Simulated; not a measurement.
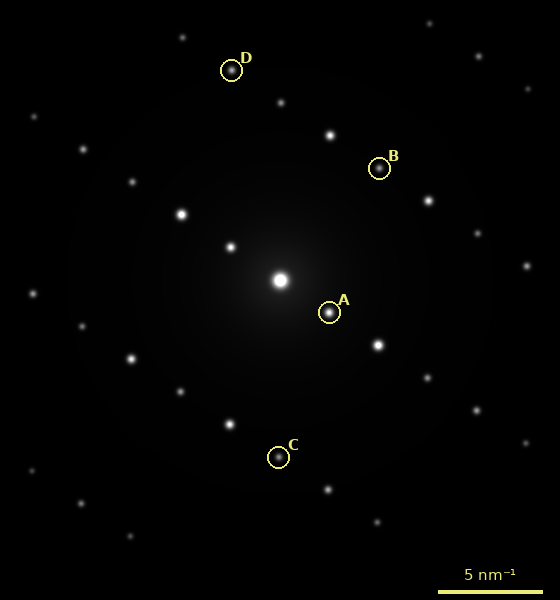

Simulated selected-area electron diffraction pattern (200 kV, kinematic approximation, thin crystal, B = 0.8 Å² for all atoms). The zone axis points towards the electron source and the pattern is seen from the source side.

The sample is RbLaS₂, space group R-3m (No. 166), a = 4.27 Å, c = 22.62 Å (hexagonal axes). Structure: the input geometry of an electronic-structure calculation (not necessarily at equilibrium).

Spot A is indexed -1 0 2 and spot B 1 -3 -2.

> What are the indices of the remaining marked spots?

C = 2A − B = -3 3 6 (d = 1.171 Å). D = −3A + B = 4 -3 -8 (d = 0.964 Å).

> Give [uvw].

The cross product of A and B is parallel to [201]; every spot obeys hu + kv + lw = 0.

> What are the spacings of A and B and the angle between them?

d(A) = 3.513 Å, d(B) = 1.386 Å, and the angle is 81.9°.

The PBEsol single point behind this (4 atoms in its input) took 15 s of wall time on 4 threads (processor not recorded). The program was a development build.
